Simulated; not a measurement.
## linear Hg chain under tension and compression

Wanted: energy, moment and open channels of the linear Hg chain from 12 % compression to 30 % stretch.

Main program and level: unnamed code; DFT PBE, plane waves, PAW; relaxation of a chain's period, in the first sound run; inputs show where later runs differ.

## Step 1: Starting point

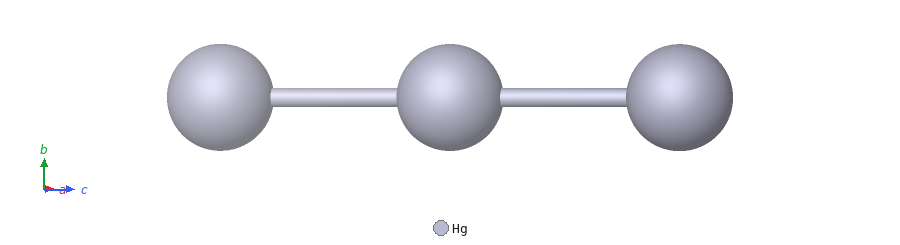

Start, viewed from the side, with the c axis across the page; mercury light grey. 1×1×2 cells are drawn. Some periodic images of atoms are drawn too.

The cell holds 1 atom: 1 Hg. Cell: a = 7.500 Å, b = 7.500 Å, c = 2.455 Å, α = 90.0°, β = 90.0°, γ = 90.0°. Vacuum lies along a and b. The structure's axis is c.

## Step 2: Relaxing the period

Band widths follow the bond lengths, so the chain is relaxed first. The atoms and the third cell vector are free; the box across stays fixed as vacuum. Moments are seeded so that a magnetic state can form if it lies lower. A Fermi-Dirac smearing is set since the result may be a metal. The pressure printed is a third of the stress's trace over the whole box, vacuum included; only the stress along the axis is relaxed.

input.yaml reads:

```yaml
crystal:
  lattice:
    - [7.5, 0.0, 0.0]
    - [0.0, 7.5, 0.0]
    - [0.0, 0.0, 2.4552]
  atoms:
    - { symbol: Hg, position: [0.5, 0.5, 0.0], spin: 0.5 }
magnetization:
  spin_polarized: true
kpoints:
  mp_grid: { grid: [1, 1, 33] }
scf:
  occupations: { method: fermi_dirac, width: 0.05 }
hamiltonian:
  xc: pbe
relax:
  cell: { fix: [a, b, alpha, beta, gamma] }
  max_steps: 60
```

Command:

```console
> dft run input.yaml --threads 4 --pin off --max-ram 8192MiB --backend cpu --events-out ev --progress --plain --runs-dir out
```

Numbers of over 12 decimals in the logs are rounded to 6 here.

The log of the run:

```text
Engine: dft, x86_64-unknown-linux-gnu
Pseudopotentials: kind: paw
Pseudopotential: Hg, paw, valence charge 20, recommended cutoff 420 eV (normal), Hg.paw
Functional definition: PBE
  parameter kappa = 0.804
  parameter beta = 0.066725
  exchange = pbe_x(kappa = kappa, mu = beta*pi^2/3)
  correlation = pbe_c(beta = beta)
Crystal: 1 atoms, lattice volume = 138.105 Å³
Basis set: ecut = 420 eV, 2681 PW (Γ), exchange–correlation on 108×108×36 points (8 copies of the dense FFT grid, shifted against one another)
Bands: 15, of which v1, the nominal top of the filled ones, is band 10 counted from 1 (9 counted from 0)
Symmetry: 16 space group operations
Space group: P4/mmm (ITA 123), of the structure as read, at distance tolerance 5.2e-5 Å
Magnetic group: BNS 123.339 (UNI 999), of the structure as read, at distance tolerance 5.2e-5 Å
k-points: 17 of 33
Non-local potential: Hg, projectors of the file, l = 0: 3, l = 1: 2, l = 2: 2, l = 3: 1
PAW form: soft (Blöchl's): semilocal exchange-correlation on the pseudo side does not see the compensation charge
PAW one-centre angular grid: Hg, 590 points (default); XC on 64 Gauss nodes
Initial density: superposition of atomic densities (neutral atoms: chi_scale 0, normalization atom)
Starting moments: Σ|m| = 0.5 μB on 1 of 1 site
Initial wavefunctions: pseudopotential atomic-orbital guess
Functional: x = pbe(κ = 0.804, μ = 0.219515), c = pbe(β = 0.066725)
iter 1 solved again at ethr=6.18e-4 eV; its pass at ethr=3.10e-3 eV (dr2=1.24e-1 eV) is discarded
SCF iter   1: F=—  HF=-13812.595796 eV  |F-HF|=—  |Δ(HF+E_count)|=         —  Δρ=1.46e-2 (↑1.46e-2 ↓8.35e-3)  dr2=1.28e-1  dr2_m=1.45e-1  M=0.061 μB ∫|m|=0.061 μB  β_m=0.30  ethr=6.18e-4  ⟨swp⟩=1.0  Hψ=3574  notcnv=0
preconditioner: auto → LDOS  [metal: Δε(μ)=0.043 eV  Ē_g=11.232 eV  σ=0.050 eV  W_gap=0.21  n_scr=20 (ndim 8)  ℏωp=10.9 eV  f_vac=0.724  D(μ)=1.50/eV (n_scr^D=8)]
spin=Collinear: LDOS preconditioning applied to the charge; magnetization (m = ρ↑ − ρ↓) channel mixes plain (no charge-response kernel on spin).
SCF iter   2: F=—  HF=-13812.588176 eV  |F-HF|=—  |Δ(HF+E_count)|=   7.62e-3  Δρ=9.18e-3 (↑9.18e-3 ↓7.10e-3)  dr2=3.24e-2  dr2_m=7.42e-2  M=0.053 μB ∫|m|=0.053 μB  β_m=0.30  ethr=6.18e-4  ⟨swp⟩=2.6  Hψ=831  notcnv=0
SCF iter   3: F=—  HF=-13812.592862 eV  |F-HF|=—  |Δ(HF+E_count)|=   4.69e-3  Δρ=5.83e-3 (↑5.43e-3 ↓5.83e-3)  dr2=5.18e-3  dr2_m=3.78e-2  M=0.047 μB ∫|m|=0.047 μB  β_m=0.30  ethr=1.62e-4  ⟨swp⟩=2.4  Hψ=981  notcnv=0  defer=9
SCF iter   4: F=—  HF=-13812.597770 eV  |F-HF|=—  |Δ(HF+E_count)|=   4.91e-3  Δρ=3.95e-3 (↑3.95e-3 ↓3.88e-3)  dr2=2.24e-4  dr2_m=1.93e-2  M=0.041 μB ∫|m|=0.041 μB  β_m=0.30  ethr=2.59e-5  ⟨swp⟩=2.8  Hψ=983  notcnv=0  defer=16
SCF iter   5: F=—  HF=-13812.600117 eV  |F-HF|=—  |Δ(HF+E_count)|=   2.35e-3  Δρ=2.80e-3 (↑2.79e-3 ↓2.80e-3)  dr2=1.04e-4  dr2_m=9.86e-3  M=0.037 μB ∫|m|=0.037 μB  β_m=0.30  ethr=1.12e-6  ⟨swp⟩=2.1  Hψ=796  notcnv=0  defer=16
SCF iter   6: F=—  HF=-13812.601414 eV  |F-HF|=—  |Δ(HF+E_count)|=   1.30e-3  Δρ=2.00e-3 (↑2.00e-3 ↓1.99e-3)  dr2=6.41e-6  dr2_m=5.04e-3  M=0.033 μB ∫|m|=0.034 μB  β_m=0.30  ethr=5.21e-7  ⟨swp⟩=2.0  Hψ=848  notcnv=0  defer=16
SCF iter   7: F=—  HF=-13812.601978 eV  |F-HF|=—  |Δ(HF+E_count)|=   5.64e-4  Δρ=1.43e-3 (↑1.42e-3 ↓1.43e-3)  dr2=2.15e-6  dr2_m=2.58e-3  M=0.031 μB ∫|m|=0.031 μB  β_m=0.30  ethr=3.20e-8  ⟨swp⟩=2.5  Hψ=779  notcnv=0  defer=16
Mixer restart at iter 7: flushing history
spin-set hold released at iteration 7 (site moments contracting): the magnetisation degrees of freedom join the quasi-Newton model from the next iteration; the mixer history was flushed
SCF iter   8: F=—  HF=-13812.602267 eV  |F-HF|=—  |Δ(HF+E_count)|=   2.89e-4  Δρ=1.02e-3 (↑1.02e-3 ↓1.02e-3)  dr2=1.26e-6  dr2_m=1.32e-3  M=0.028 μB ∫|m|=0.028 μB  β_m=0.65  ethr=1.08e-8  ⟨swp⟩=2.1  Hψ=746  notcnv=0  defer=16
SCF iter   9: F=—  HF=-13812.602588 eV  |F-HF|=—  |Δ(HF+E_count)|=   3.21e-4  Δρ=3.09e-5 (↑2.92e-5 ↓3.09e-5)  dr2=1.30e-7  dr2_m=1.13e-6  M=0.019 μB ∫|m|=0.021 μB  β_m=0.82  ethr=6.29e-9  ⟨swp⟩=3.1  Hψ=1028  notcnv=0  defer=16
SCF iter  10: F=—  HF=-13812.602546 eV  |F-HF|=—  |Δ(HF+E_count)|=   4.22e-5  Δρ=2.72e-5 (↑2.44e-5 ↓2.72e-5)  dr2=4.88e-8  dr2_m=8.34e-7  M=0.016 μB ∫|m|=0.017 μB  β_m=0.91  ethr=5.00e-10  ⟨swp⟩=5.0  Hψ=1686  notcnv=0
SCF iter  11: F=—  HF=-13812.602559 eV  |F-HF|=—  |Δ(HF+E_count)|=   1.24e-5  Δρ=2.09e-5 (↑2.09e-5 ↓1.61e-5)  dr2=2.86e-7  dr2_m=3.74e-7  M=0.010 μB ∫|m|=0.011 μB  β_m=0.96  ethr=2.44e-10  ⟨swp⟩=5.3  Hψ=1770  notcnv=0
SCF iter  12: F=—  HF=-13812.602567 eV  |F-HF|=—  |Δ(HF+E_count)|=   8.72e-6  Δρ=5.93e-6 (↑3.38e-6 ↓5.93e-6)  dr2=8.53e-8  dr2_m=1.09e-8  M=0.001 μB ∫|m|=0.001 μB  β_m=0.98  ethr=2.44e-10  ⟨swp⟩=2.1  Hψ=1996  notcnv=0
SCF iter  13: F=—  HF=-13812.602567 eV  |F-HF|=—  |Δ(HF+E_count)|=   4.38e-8  Δρ=1.30e-6 (↑1.30e-6 ↓8.92e-7)  dr2=5.46e-9  dr2_m=8.13e-10  M=0.000 μB ∫|m|=0.000 μB  β_m=0.99  ethr=2.44e-10  ⟨swp⟩=4.1  Hψ=1480  notcnv=0
SCF iter  14: F=—  HF=-13812.602567 eV  |F-HF|=—  |Δ(HF+E_count)|=   1.36e-8  Δρ=4.03e-7 (↑4.03e-7 ↓2.82e-7)  dr2=6.07e-10  dr2_m=6.81e-11  M=0.000 μB ∫|m|=0.000 μB  β_m=0.99  ethr=2.73e-11  ⟨swp⟩=3.6  Hψ=1220  notcnv=0
SCF iter  15: F=-13812.602567 eV  HF=-13812.602567 eV  |F-HF|=3.64e-12  |Δ(HF+E_count)|=   1.78e-9  Δρ=4.92e-8 (↑4.92e-8 ↓3.98e-8)  dr2=5.38e-12  dr2_m=9.27e-13  M=0.000 μB ∫|m|=0.000 μB  ethr=3.04e-12  ⟨swp⟩=3.1  Hψ=1203  notcnv=0
WARN: the starting moments were not kept: the SCF closed with an absolute magnetisation of 1.7e-5 μB, where they sum to 0.5 μB in size (1 site). That is at most 0.1 of that sum. Measured as dr2_m measures the in/out step, that magnetisation stands 1.4e-11 eV from none, at or under the dr2_threshold of 1.0e-7 eV: it is no larger than a step whose dr2_m would equal this threshold. The system may hold no moment; this SC [...]
SCF 1 converged in 15 iterations: F = -13812.602567 eV  dr2 = 5.38e-12
  greatest PAW one-centre occupation: 1.000 electrons in one spin orbital (limit 2), on the Hg atom at site 0 (counted from 0), in its partial waves of l = 0
relax step   1: F+E_penalty+E_count = -13812.60256729 eV  Δ(F+E_penalty+E_count) = +0.000e0 eV  max|allowed force component| = 0.000e0 eV/Å  Δτ_max = 0.0000 Å  P = +3.180 GPa  Ω = 138.105 Å³  fix = [a, b, alpha, beta, gamma]  reactions: a -0.022, b -0.022 GPa  (15 SCF iters, dr2 threshold 1.00e-7 eV, accepted)
Crystal: 1 atoms, lattice volume = 144.838 Å³
[...]
relax step  14: F+E_penalty+E_count = -13813.33089276 eV  Δ(F+E_penalty+E_count) = -2.098e-3 eV  max|allowed force component| = 0.000e0 eV/Å  Δτ_max = 0.0000 Å  P = -0.040 GPa  Ω = 192.842 Å³  fix = [a, b, alpha, beta, gamma]  reactions: a -0.090, b -0.090 GPa  stress off target by 6.13e-2 GPa on what of the cell is left free  SCF on the basis re-selected at this cell (its energy is not comparable with the rows above)  (13 SCF iters)
relax step  15: F+E_penalty+E_count = -13813.33148760 eV  Δ(F+E_penalty+E_count) = -5.948e-4 eV  max|allowed force component| = 0.000e0 eV/Å  Δτ_max = 0.0000 Å  P = -0.048 GPa  Ω = 195.180 Å³  energy of the carried Pulay correction = -9.508e-5 eV  fix = [a, b, alpha, beta, gamma]  reactions: a -0.089, b -0.089 GPa  (6 SCF iters, dr2 threshold 9.40e-9 eV, accepted)
relax step  16: F+E_penalty+E_count = -13813.33174074 eV  Δ(F+E_penalty+E_count) = -2.531e-4 eV  max|allowed force component| = 0.000e0 eV/Å  Δτ_max = 0.0000 Å  P = -0.057 GPa  Ω = 198.129 Å³  energy of the carried Pulay correction = -2.125e-4 eV  fix = [a, b, alpha, beta, gamma]  reactions: a -0.088, b -0.088 GPa  (6 SCF iters, accepted)
relax step  17: F+E_penalty+E_count = -13813.33173029 eV  Δ(F+E_penalty+E_count) = +1.045e-5 eV  max|allowed force component| = 0.000e0 eV/Å  Δτ_max = 0.0000 Å  P = -0.058 GPa  Ω = 198.924 Å³  energy of the carried Pulay correction = -2.436e-4 eV  fix = [a, b, alpha, beta, gamma]  reactions: a -0.088, b -0.088 GPa  (6 SCF iters, accepted)
iter 1 solved again at ethr=1.82e-8 eV; its pass at ethr=3.10e-3 eV (dr2=3.64e-6 eV) is discarded
SCF iter   1: F=—  HF=-13813.329482 eV  |F-HF|=—  |Δ(HF+E_count)|=         —  Δρ=6.09e-5 (↑6.09e-5 ↓6.09e-5)  dr2=1.37e-6  dr2_m=1.81e-13  M=0.000 μB ∫|m|=0.000 μB  β_m=0.30  ethr=1.82e-8  ⟨swp⟩=4.0  Hψ=4144  notcnv=0
preconditioner: auto → none  [insulator: Δε(μ)=3.196 eV  Ē_g=9.738 eV  σ=0.050 eV  W_gap=1.00  n_scr=14 (ndim 8)  ℏωp=9.1 eV  f_vac=0.733  D(μ)=0.00/eV (n_scr^D=0)  ε∞_Penn≈1.9]
SCF iter   2: F=—  HF=-13813.330629 eV  |F-HF|=—  |Δ(HF+E_count)|=   1.15e-3  Δρ=4.24e-5 (↑4.24e-5 ↓4.24e-5)  dr2=4.79e-7  dr2_m=9.33e-14  M=0.000 μB ∫|m|=0.000 μB  β_m=0.48  ethr=6.84e-9  ⟨swp⟩=2.0  Hψ=842  notcnv=0
SCF iter   3: F=—  HF=-13813.331732 eV  |F-HF|=—  |Δ(HF+E_count)|=   1.10e-3  Δρ=1.22e-5 (↑1.22e-5 ↓1.22e-5)  dr2=7.97e-8  dr2_m=1.12e-14  M=0.000 μB ∫|m|=0.000 μB  β_m=0.64  ethr=2.40e-9  ⟨swp⟩=3.0  Hψ=912  notcnv=0
SCF iter   4: F=—  HF=-13813.331833 eV  |F-HF|=—  |Δ(HF+E_count)|=   1.01e-4  Δρ=3.42e-6 (↑3.42e-6 ↓3.42e-6)  dr2=2.85e-8  dr2_m=3.29e-15  M=0.000 μB ∫|m|=0.000 μB  β_m=0.82  ethr=3.99e-10  ⟨swp⟩=3.0  Hψ=912  notcnv=0
SCF iter   5: F=—  HF=-13813.331864 eV  |F-HF|=—  |Δ(HF+E_count)|=   3.04e-5  Δρ=4.54e-7 (↑4.53e-7 ↓4.54e-7)  dr2=4.05e-9  dr2_m=2.88e-15  M=0.000 μB ∫|m|=0.000 μB  β_m=0.79  ethr=1.43e-10  ⟨swp⟩=3.0  Hψ=912  notcnv=0
SCF iter   6: F=—  HF=-13813.331864 eV  |F-HF|=—  |Δ(HF+E_count)|=   1.34e-7  Δρ=1.02e-7 (↑1.02e-7 ↓1.02e-7)  dr2=2.11e-10  dr2_m=1.46e-16  M=0.000 μB ∫|m|=0.000 μB  β_m=0.89  ethr=2.02e-11  ⟨swp⟩=2.0  Hψ=672  notcnv=0
SCF iter   7: F=—  HF=-13813.331945 eV  |F-HF|=—  |Δ(HF+E_count)|=   8.10e-5  Δρ=3.60e-7 (↑3.60e-7 ↓3.60e-7)  dr2=2.92e-9  dr2_m=2.22e-18  M=0.000 μB ∫|m|=0.000 μB  β_m=0.89  ethr=1.06e-12  ⟨swp⟩=4.0  Hψ=986  notcnv=0
SCF iter   8: F=—  HF=-13813.331945 eV  |F-HF|=—  |Δ(HF+E_count)|=  2.73e-10  Δρ=3.46e-7 (↑3.46e-7 ↓3.46e-7)  dr2=2.68e-9  dr2_m=7.89e-18  M=0.000 μB ∫|m|=0.000 μB  β_m=0.94  ethr=1.06e-12  ⟨swp⟩=1.7  Hψ=534  notcnv=0
SCF iter   9: F=—  HF=-13813.331945 eV  |F-HF|=—  |Δ(HF+E_count)|=  9.71e-10  Δρ=2.61e-7 (↑2.61e-7 ↓2.61e-7)  dr2=1.49e-9  dr2_m=3.79e-18  M=0.000 μB ∫|m|=0.000 μB  β_m=0.97  ethr=1.06e-12  ⟨swp⟩=2.3  Hψ=702  notcnv=0
SCF iter  10: F=—  HF=-13813.331945 eV  |F-HF|=—  |Δ(HF+E_count)|=  7.71e-10  Δρ=2.22e-7 (↑2.22e-7 ↓2.22e-7)  dr2=1.12e-9  dr2_m=6.61e-20  M=0.000 μB ∫|m|=0.000 μB  β_m=0.99  ethr=1.06e-12  ⟨swp⟩=2.0  Hψ=544  notcnv=0
SCF iter  11: F=—  HF=-13813.331945 eV  |F-HF|=—  |Δ(HF+E_count)|=   1.00e-9  Δρ=6.52e-8 (↑6.52e-8 ↓6.52e-8)  dr2=9.77e-11  dr2_m=5.99e-20  M=0.000 μB ∫|m|=0.000 μB  β_m=0.99  ethr=1.06e-12  ⟨swp⟩=2.0  Hψ=714  notcnv=0
SCF iter  12: F=-13813.331945 eV  HF=-13813.331945 eV  |F-HF|=1.09e-11  |Δ(HF+E_count)|=  9.46e-11  Δρ=1.18e-8 (↑1.18e-8 ↓1.18e-8)  dr2=3.12e-12  dr2_m=3.69e-22  M=0.000 μB ∫|m|=0.000 μB  ethr=1.00e-12  ⟨swp⟩=4.0  Hψ=2052  notcnv=0
the starting moments were not kept: the SCF closed with an absolute magnetisation of 2.1e-12 μB, where they sum to 0.5 μB in size (1 site). That is at most 0.1 of that sum. Measured as dr2_m measures the in/out step, that magnetisation stands 0 eV from none, at or under the dr2_threshold of 1.0e-11 eV: it is no larger than a step whose dr2_m would equal this threshold.
SCF 18 converged in 12 iterations: F = -13813.331945 eV  dr2 = 3.12e-12
relax step  18: F+E_penalty+E_count = -13813.33194507 eV  Δ(F+E_penalty+E_count) = -2.148e-4 eV  max|allowed force component| = 0.000e0 eV/Å  Δτ_max = 0.0000 Å  P = -0.059 GPa  Ω = 198.924 Å³  fix = [a, b, alpha, beta, gamma]  reactions: a -0.089, b -0.089 GPa  stress off target by 7.91e-4 GPa on what of the cell is left free  SCF on the basis re-selected at this cell (its energy is not comparable with the rows above)  (12 SCF iters)
basis re-selected at this cell: Δ(F+E_penalty+E_count) = -2.148e-4 eV, ΔP = -0.001 GPa vs the last step (what re-selecting the basis moved, of the pressure what is left beyond the Pulay correction that the steps carried, after the strain that the cell walked since its last selection, with what the two solves' SCF thresholds leave and, on support functions, any second-order correction that the steps lacked; it is no measure of the basis error at this ecutwfc). This SCF's stress stands 7.91e-4 GPa from its target on what of the cell is left free (relax.cell.stress_tol is 5.00e-2 GPa) and its largest allowed force component is 0.00e0 eV/Å (relax.f_tol is 1.00e-2 eV/Å): [rest of the remark cut]
SCF converged after 12 iterations
Magnetization: 0.0000 μB (10.0000 up, 10.0000 down)
Absolute magnetization: 0.0000 μB (∫|ρ↑−ρ↓|, with the PAW one-centre terms)
Spin contamination: 0.0000 ħ² per cell (⟨S²⟩ above its minimum at these occupations)
Per-site moments (μB) at R_I (Å): [(-7.991032006194357e-14, 1.458775)]
Free energy (F): -13813.331945 eV
Harris-Foulkes:  -13813.331945 eV  (|F-HF|=1.09e-11)
Internal energy: -13813.331945 eV  (E = F + TS)
E sigma→0 (E₀):  -13813.331945 eV
Fermi energy:    -1.770724 eV
--- Per-component energies (eV) ---
  E_band       = -703.959911
  E_kinetic    = 605.384738
  E_local      = -5778.315316  (includes V_loc(G=0)·N_el)
  E_nonlocal   = 73.145981
  E_hartree    = 2551.592902
  E_xc         = -219.689040
  E_vxc        = -260.956048  (∫ρ·V_xc dr)
  E_paw        = -9946.596143  (= ΣΔE_a)
  E_vpaw       = -446.405848  (= ΣTr[D̂ρ^β])
  E_aug_tail   = 0.000928  (compensation charges beyond the density's cutoff)
  E_ewald      = -1098.855996
  E_smearing   = -0.000000  (= −TS)
  E_closure    = -0.000000  (closes the sum)
  Σ components = -13813.331945   (vs F -13813.331945, Δ=0.00e0)
--- Forces (eV/Å), atoms counted from 1 ---
  atom   1  Hg     0.00000000    -0.00000000     0.00000000
  max |Σ_I F_I| component: 2.52e-29 eV/Å
--- Stress (GPa, compression-positive) ---
       -0.088758       0.000000       0.000000
        0.000000      -0.088758       0.000000
        0.000000       0.000000      -0.000791
  P = ⅓ Tr σ = -0.0594 GPa (-0.594 kbar)
--- Relaxed structure (15 steps of the walk, 15 accepted, 3 SCFs on fresh bases) ---
  F+E_penalty+E_count = -13813.33194507 eV   max|allowed force component| = 0.000e0 eV/Å   (the final SCF, on the basis selected at the relaxed cell)
  cell:  # Å, volume = 198.9238 Å³
    - [7.5, 0.0, 0.0]
    - [0.0, 7.5, 0.0]
    - [0.0, 0.0, 3.536424]
  atoms:
    - { symbol: Hg, position: [0.5, 0.5, 0.0] }
```

It took 47 s on 4 threads of AMD EPYC 7R43, shared host; peak memory 0.49 GiB; 2.3 min of CPU time.

The steps of the relaxation:

```
step  energy less that of the first step (eV)  largest force component (eV/Å)  pressure (GPa)  volume (Å³)
   1                                   0.0000                          0.0000            3.18       138.10
   2                                  -0.2904                          0.0000            1.63       144.84
   3                                  -0.4598                          0.0000            1.02       151.57
   4                                  -0.5712                          0.0000            0.60       158.48
   5                                  -0.6316                          0.0000            0.19       165.38
   6                                  -0.6432                          0.0000           -0.12       170.24
   7                                  -0.6433                          0.0000           -0.10       169.94
  8*                                  -0.6770                          0.0000            0.23       169.94
   9                                  -0.6979                          0.0000            0.13       174.58
  10                                  -0.7160                          0.0000            0.04       181.32
  11                                  -0.7247                          0.0000           -0.02       188.22
  12                                  -0.7262                          0.0000           -0.06       192.37
  13                                  -0.7262                          0.0000           -0.06       192.84
 14*                                  -0.7283                          0.0000           -0.04       192.84
  15                                  -0.7289                          0.0000           -0.05       195.18
  16                                  -0.7292                          0.0000           -0.06       198.13
  17                                  -0.7292                          0.0000           -0.06       198.92
 18*                                  -0.7294                          0.0000           -0.06       198.92
```

Relaxation steps marked * repeat the geometry before them on a plane-wave basis chosen anew for their cell, so energy and pressure can jump there.

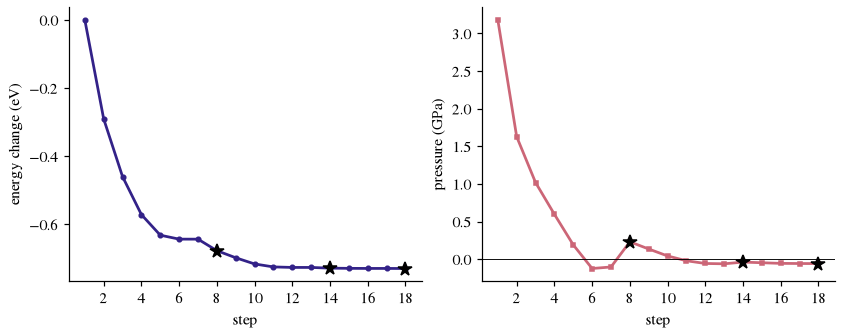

Energy and pressure along the relaxation. Stars mark steps on a basis chosen anew.

```
cell as run  before  after   change
      c (Å)   2.455  3.536  +44.0 %
```

Final coordinates:

```
Hg
1.0
     7.50000    0.00000    0.00000
     0.00000    7.50000    0.00000
     0.00000    0.00000    3.53642
Hg
1
Direct
  0.50000 0.50000 0.00000
```

Numbers from this step:

```
cell length along the wire : 3.536 Å
```

The cell's length comes to 3.536 Å with no moment. That is +44 % against the start, more than a small adjustment.

The cell grew by 44.0 % in its periodic edges.

[end of part 1 of 3]

[Logs are printed without paths, hosts, clocks, repeated set-up lines and the standing remarks that a program may print on its own settings, such as how far it seeks lower states.]

[Hosts, paths, dates, database ids (printed as entryN), source tags and the programs' standing remarks are cut or masked in the printed files.]
